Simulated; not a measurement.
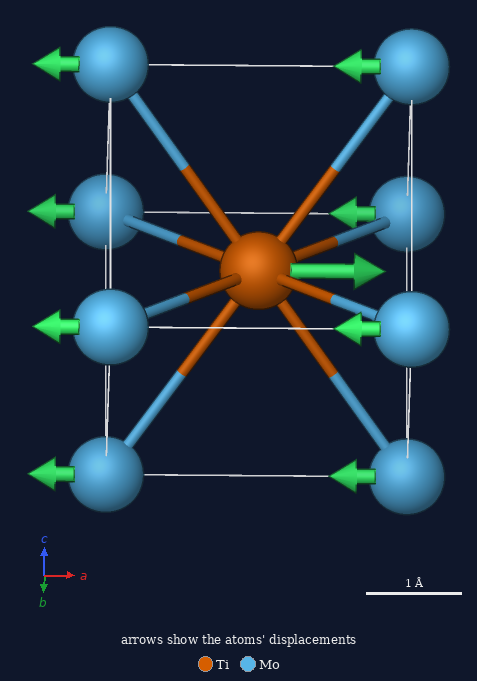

One vibrational mode of solid TiMo (a generated structure) at the zone centre. Displacements are drawn as green arrows; their common scale and sign are arbitrary. The picture is a ball-and-stick view of the cell of the calculation, seen from a free direction.

Computed with an electronic-structure code, DFT PBE, scalar-relativistic, plane waves, PAW. (plane-wave cutoff 420 eV; k-point mesh 18 × 18 × 18; occupations fermi dirac; smearing width 0.15 eV; no spin polarisation)

The frequencies depend somewhat on the k-mesh and the smearing.

### Describe the mode and give its frequency.

This is the T₁u mode (triply degenerate; one member of the set is drawn) at 243 cm⁻¹, the only optical level, infrared-active by symmetry. The Ti sublattice moves against the Mo sublattice, along a; the kinetic energy is shared as Ti 67 %, Mo 33 %. The crystal is a metal, so free carriers screen the infrared response.

Time and hardware: the PBE phonon run behind this took 84 s of wall time on one thread of Arm Neoverse V1, with a peak memory of 1.2 GiB. The host was shared with other jobs. The program was a development build.
